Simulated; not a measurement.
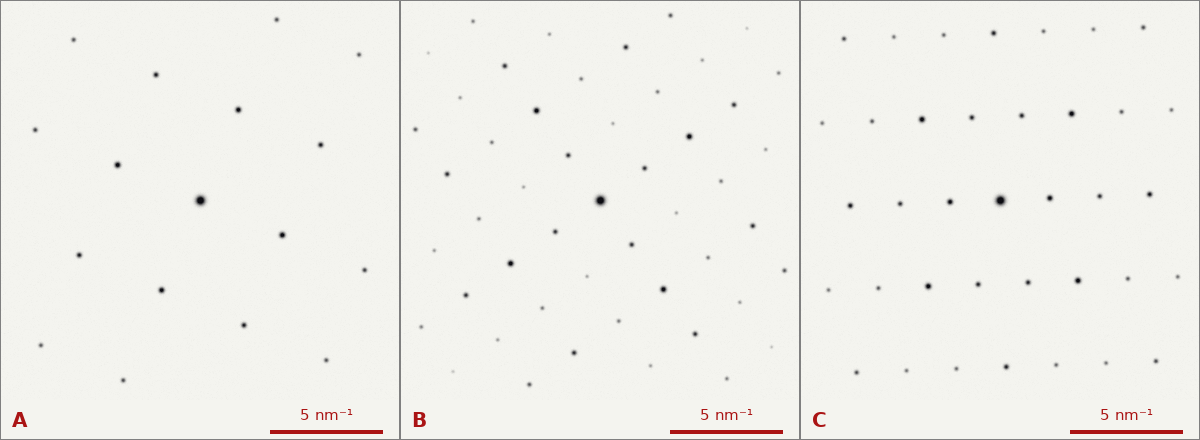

Kinematic electron diffraction patterns (200 kV, B = 0.5 Å², same scale, each along a low-index zone) of three structures of composition Sn, each relaxed at zero pressure with DFT PBE, scalar-relativistic, plane waves, PAW.

The structures (standard cells):
1. Ia-3 (No. 206), a = 8.111 Å, 16 atoms; generated start, possibly hypothetical
2. P6/mmm (No. 191), a = 5.140 Å, c = 3.112 Å (hexagonal axes), 2 atoms; generated start, possibly hypothetical
3. I4/mmm (No. 139), a = 3.512 Å, c = 4.536 Å, 2 atoms; generated start, possibly hypothetical

### Which pattern belongs to which structure, and along which zone?

A is structure 3 along [110] or an equivalent direction: rectangular net of 1 -1 0 at d = 2.48 Å and 0 0 2 at d = 2.27 Å, 90.0° apart. B is structure 1 along [001] or an equivalent direction: square net of 2 0 0 at d = 4.06 Å and 0 2 0 at d = 4.06 Å, 90.0° apart (some points of this net are extinct or too weak to see). C is structure 2 along [101] or an equivalent direction: centred rectangular net of 0 1 0 at d = 4.45 Å and 1 0 -1 at d = 2.55 Å, 73.4° apart.

### Which structure lies lowest at this level of theory, and by how much?

Structure 3 (I4/mmm, 27.97 Å³ an atom) is the lowest of these; structure 1 (Ia-3, 33.35 Å³ an atom) lies about 25 meV an atom higher; structure 2 (P6/mmm, 35.59 Å³ an atom) lies about 100 meV an atom higher. These are static energies at 0 K; other structures, not shown, may lie lower still.

Timing: 3 timed runs behind this (PBE cell relaxation) took 57 s to 2.3 min of wall time each, on one thread (processor not recorded). The program was a development build.
